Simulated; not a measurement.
Structure (in its standard cell), the end point of a relaxation with DFT PBEsol, scalar-relativistic, plane waves, PAW; the starting structure was generated, so it need not be a known form of this composition:

```
Ir
1.0
     4.33556    0.00000    0.00000
    -2.16778    3.75470    0.00000
     0.00000    0.00000    2.66860
Ir
3
Direct
  0.00000 0.00000 0.00000
  0.33333 0.66667 0.50000
  0.66667 0.33333 0.50000
```

What does the kinematic electron diffraction pattern along [101] look like at 80 kV (B = 0.8 Å²)?

Answer. The spots form a centred rectangular net whose two shortest vectors correspond to d = 3.75 Å and 2.18 Å, 73.2° apart. They are 0 1 0 (itself too weak to see) and 1 0 -1. The pattern has symmetry 2mm. Reflections such as 0 1 0, 0 2 0, 2 -2 -2 are allowed by the space group alone, but for these atoms absent or too weak to see.

Strongest reflections with d > 0.80 Å, one of each family (|F|² from tabulated Gaussian fits of the electron scattering factors, times a small damping for the curvature of the Ewald sphere):

| hkl | d (Å) | I (strongest = 100) |
| --- | --- | --- |
| 1 0 -1 | 2.175 | 100 |
| 0 3 0 | 1.252 | 68 |
| 2 -1 -2 | 1.136 | 52 |
| 1 2 -1 | 1.253 | 30 |
| 2 2 -2 | 0.841 | 19 |
| 1 1 -1 | 1.683 | 15 |

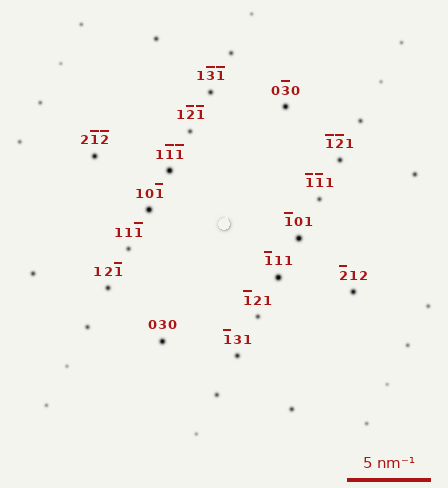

Calculated pattern, seen from the source side with [101] pointing towards the source.

Run time: the PBEsol cell relaxation behind this (3 atoms in its input) took 85 s on one thread (processor not recorded). The program was a development build.
